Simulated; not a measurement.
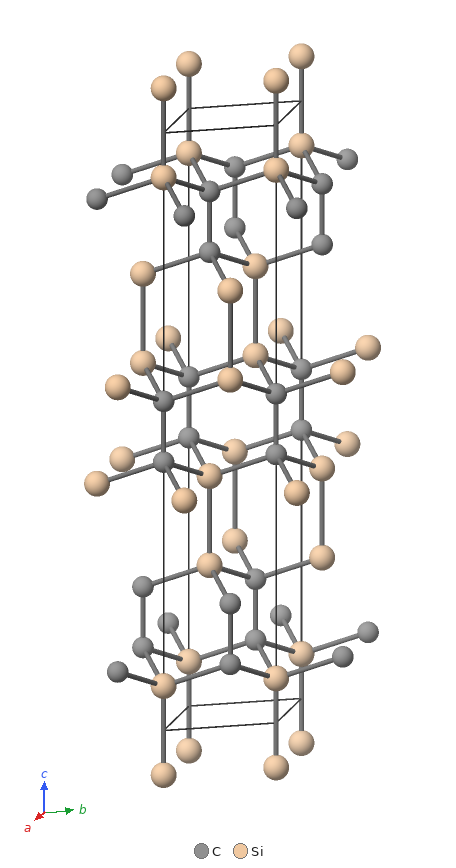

This ball-and-stick model is shown slightly off an axis. Atoms at the boundary of the conventional unit cell (the box) are drawn once for each face, edge or corner they touch. Bonded atoms from the next cells complete the picture.

SiC, space group R-3m (No. 166), a = 3.083 Å, b = 3.083 Å, c = 15.964 Å, α = 90.00°, β = 90.00°, γ = 120.00°. The initial geometry was a structure type filled with these elements by a generator (whether the compound takes this form wasn't checked). Earlier steps of the study may have refined or changed the cell and positions. A calculation with the program used it as input.

This one geometry was computed with an electronic-structure code (DFT, plane waves, PAW) at four levels of theory: r2SCAN, HSE06, PBE0 and PBE. It was relaxed beforehand with r2SCAN.

**Which level gives the highest pressure at this volume, and what does that say about its equilibrium volume?**

Highest: PBE (2.6 GPa), which points to the largest equilibrium volume. Lowest, with the smallest volume: HSE06 (-1.7 GPa) and PBE0 (-1.8 GPa). Levels within 0.5 GPa of each other can't be told apart.

**How does the band gap change with the level of theory?**

PBE: a gap of 0.49 eV, indirect; r2SCAN: a gap of 0.69 eV, indirect; HSE06: a gap of 1.26 eV, indirect; PBE0: a gap of 1.97 eV, indirect.

**Collect the results in a table.**

| level | cutoff (eV) | k-mesh of the run's cell | gap (eV) | pressure (GPa) |
| --- | --- | --- | --- | --- |
| r2SCAN | 500 | 10×10×10 | 0.69 | 0.0 |
| HSE06 | 420 | 6×6×6 | 1.26 | -1.7 |
| PBE0 | 420 | 6×6×6 | 1.97 | -1.8 |
| PBE | 420 | 10×10×10 | 0.49 | 2.6 |

Gaps are taken on the k-mesh, the band path or extra points of each run.

Wall time of the runs with 4 atoms in the input: PBE band structure, 2.8 s; r2SCAN single point, 4.9 s; PBE0 single point, 61 s; HSE06 single point, 65 s. They ran on 2 threads of Arm Neoverse V2. Launch command: `dft run input.yaml --threads 2 --pin off --max-ram 2211MiB --backend cpu --events-out ev --progress --plain --runs-dir out`. The times give a sense of scale, and aren't a controlled comparison. The hosts were shared with other jobs. The program was a development build.
